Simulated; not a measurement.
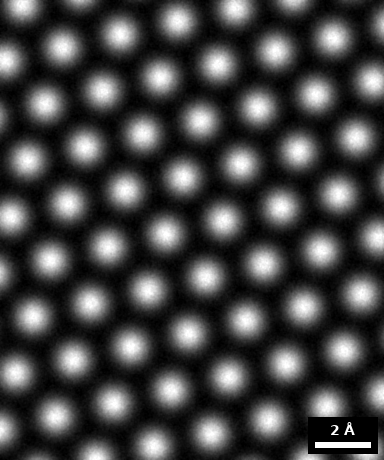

iDPC-like image of a crystal. Simulated as the projected potential of neutral atoms (B = 0.5 Å²) blurred by a 0.84 Å probe, the thin-sample limit of integrated differential phase contrast. Shot noise was added.

> Give the net of the columns and its spacings.

The pattern repeats on a hexagonal net with a repeat of 2.2 Å.

> What is the plane group of the image?

p6mm: sixfold points with mirror lines through them.

> How many columns does the smallest repeating cell hold, and how many levels of brightness?

1 column in the primitive cell of 4.0 Å², all of one brightness.

The crystal is FeSb (Fm-3m, No. 225) seen along [111]. Model: the input geometry of a calculation; the starting structure was generated, so it need not be a known form of this composition.

Cost: the PBEsol single point behind this (2 atoms in its input) took 4.7 s of wall time on 4 threads (processor not recorded). The program was a development build.
